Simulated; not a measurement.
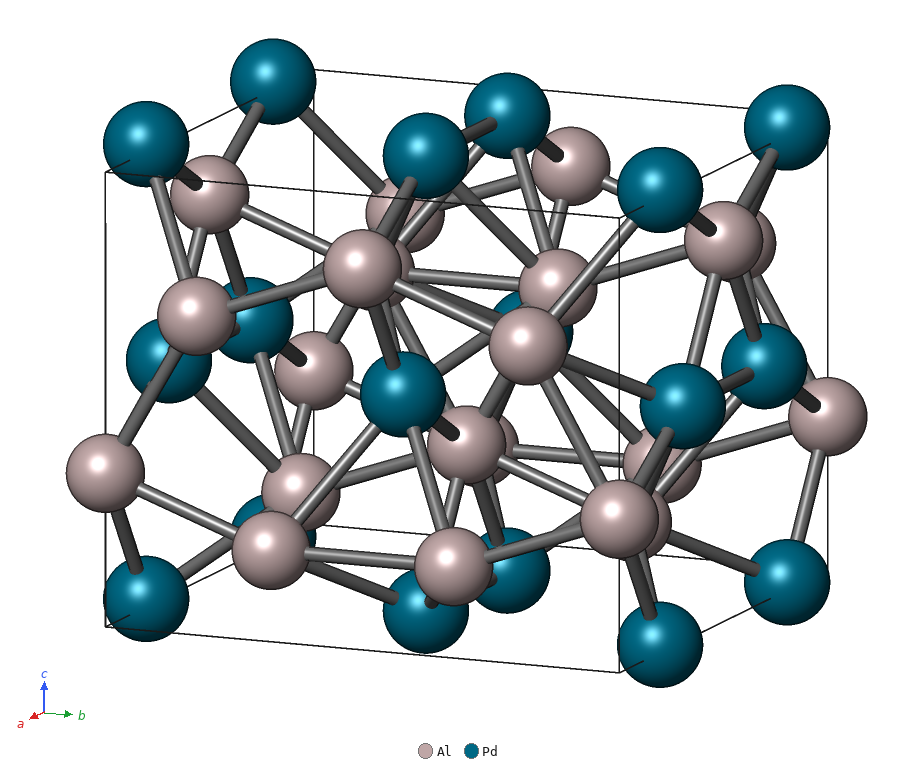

The image is a ball-and-stick drawing of a crystal, viewed slightly off an axis. One conventional unit cell is framed, with atoms on its boundary repeated. Cell: a = 7.15 Å, b = 7.52 Å, c = 6.26 Å, α = 90.00°, β = 90.00°, γ = 90.00°.

The cell started as a random cell made by a generator, so it need not be a real form of the compound. Earlier steps of the study may have refined or changed the cell and positions. It was run through an electronic-structure code as a DFT input.

### What structure is drawn here?

The material is Al₃Pd₂. It is face-centred orthorhombic, space group Fmm2 (No. 42). Atoms per cell: 20 (12 Al, 8 Pd). Counting atoms within bonding range gives coordination numbers of Al 7 to 8 (mean 7.3) and Pd 7.

All computed values are from DFT PBE, scalar-relativistic, plane waves, PAW. Settings: E_cut = 420 eV, k-points about 0.16 Å⁻¹ apart, Gaussian smearing of 0.1 eV, no spin polarisation.

### How large a gap does the method give, if there is one?

No gap: in this calculation bands cross the Fermi level.

### How charged are the atoms, by the Bader scheme?

Al +0.89 to +1.15 e; Pd -1.46 e.

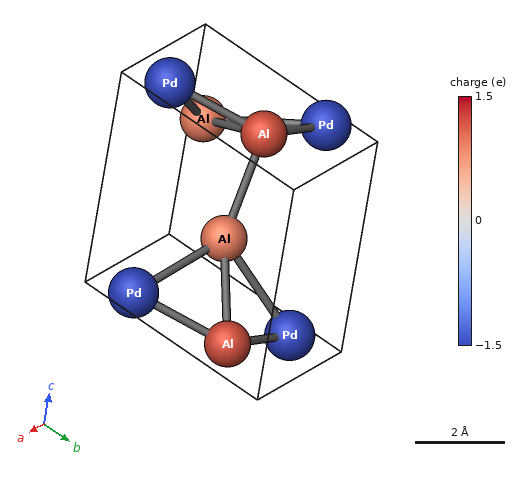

The atoms coloured by those charges. The run's cell of 5 atoms is drawn in a reduced setting, so axes and origin can differ from the first picture.

### Does the calculation find this structure at rest?

Yes. All forces vanish to within 0.01 eV/Å. The pressure is 0.0 GPa, close to zero.

The PBE single point behind this (5 atoms in its input) took 3.4 min of wall time on one thread of Arm Neoverse V1, with a peak memory of 0.75 GiB. Launch command: `dft run input.yaml --threads 1 --pin off --max-ram 2560MiB --backend cpu --events-out ev --progress --plain --runs-dir out`. The host was shared, so the time is rough. The program was a development build.
